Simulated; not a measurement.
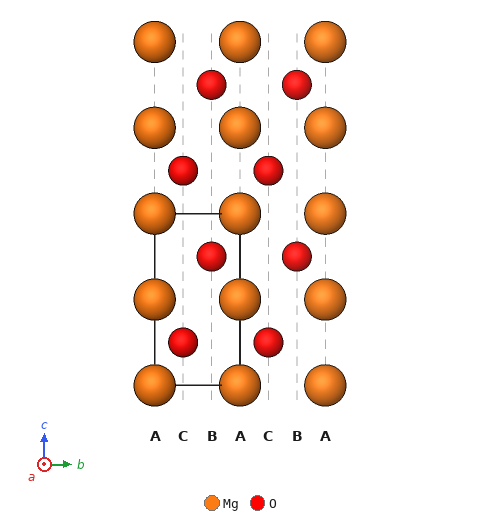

The picture looks along a close-packed row of the hexagonal mesh; c points upwards. The dashed lines mark the three columns A (0, 0), B (1/3, 2/3) and C (2/3, 1/3). The sequence starts with the first layer at or above the cell's origin.

MgO (space group P6_3/mmc, No. 194). Coordinates: the input geometry of an electronic-structure calculation (not necessarily at equilibrium); the starting structure was generated, so it need not be a known form of this composition.

### Give the sequence of layers in one repeat, with element and column.

Mg(A) – O(C) – Mg(A) – O(B) (four layers in 5.16 Å).

### How are the O layers alone stacked?

O layers alone: CB, the hexagonal close-packed type.

### Which positions between or in the O layers do the other atoms fill?

Mg: two octahedral sites, counted in one hexagonal cell.

Heights of the layers:

| layer | atoms (column) | height (Å) | to next (Å) |
| --- | --- | --- | --- |
| 1 | Mg(A) | 0.00 | 1.29 |
| 2 | O(C) | 1.29 | 1.29 |
| 3 | Mg(A) | 2.58 | 1.29 |
| 4 | O(B) | 3.87 | 1.29 |

The PBE single point behind this (4 atoms in its input) took 26 s on one thread of Arm Neoverse V1, with a peak memory of 0.34 GiB. Command: `dft run input.yaml --threads 1 --pin off --max-ram 2048MiB --backend cpu --events-out ev --progress --plain --runs-dir out`. The host was shared, and the program was a development build.
